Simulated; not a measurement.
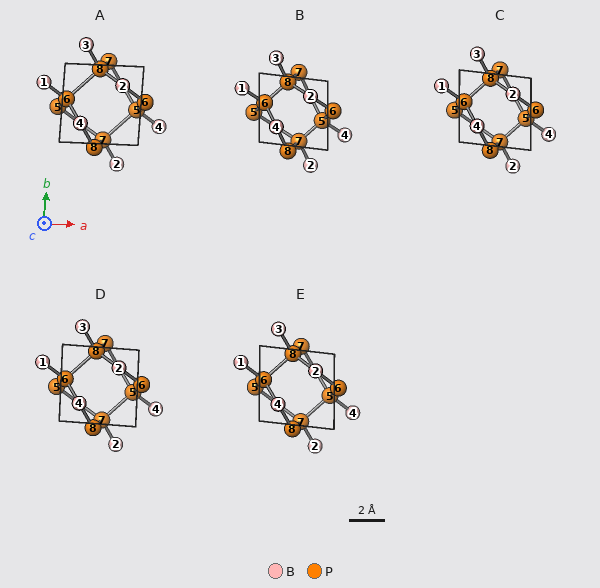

5 geometries from one relaxation of a crystal of BP (a generated structure, set up in Cmme) (coarse preliminary run), in shuffled order. Style: ball-and-stick. Shown: the cell of the calculation, along the c axis.

Theory: DFT PBE, scalar-relativistic, plane waves, PAW. Settings: plane-wave cutoff 420 eV; k-point mesh 4 × 4 × 4; occupations gaussian; smearing width 0.1 eV; no spin polarisation; cell and atoms relaxed; force threshold 0.04 eV/Å; at most 70 steps.

> Order the frames from highest to lowest energy.

B, C, E, D, A. They are steps 0, 1, 2, 4, 12, at +1045 meV per atom, +215 meV per atom, +52.4 meV per atom, +22.8 meV per atom relative to the last. The energy falls by 1045 meV per atom in 9 accepted moves (12 points after the start). Largest force component: 7.7 eV/Å at the start, 0.005 eV/Å at the end. The pressure goes from 61.95 to 0.00 GPa. The line search rejected the trial step at point 6 of the run, counted from 0. The SCF was repeated twice at an unchanged geometry on a basis and grid sized afresh for the cell, which shifted the energy by 13.9 meV per atom at most. The largest moves relative to the cell, 0.26 Å, are those of P5, P6, P7 and P8. P8 goes along [1 1 1]. Largest moves by element: P 0.26 Å, B 0.14 Å. The drawn cell changes as follows: a = b 4.031 → 4.608 Å (+14.3 %), c 5.304 → 5.544 Å (+4.5 %), γ 96.8° → 88.1°; the volume changes by +37.5 %. Among the contacts that change: P5–P7 1.824 → 2.639 Å, P5–P6 1.834 → 2.154 Å, B1–B2 1.824 → 1.629 Å, B1–P6 1.821 → 1.885 Å. Bond angles that change, for instance: P6–P8–P7 117.7° → 108.2°, B1–P8–B3 111.8° → 116.4°, B1–P8–P7 110.0° → 114.5°. The space group stays Cmme (No. 67).

Limits of the set-up: the k-point mesh may be coarse for a cell with partly filled bands.

Timing: the PBE cell relaxation behind this (8 atoms in its input) took 61 s on one thread of Arm Neoverse V1, with a peak memory of 0.37 GiB. Command: `dft run input.yaml --threads 1 --pin off --max-ram 2560MiB --backend cpu --events-out ev --progress --plain --runs-dir out`. The host was shared, so the time is rough. The program was a development build.
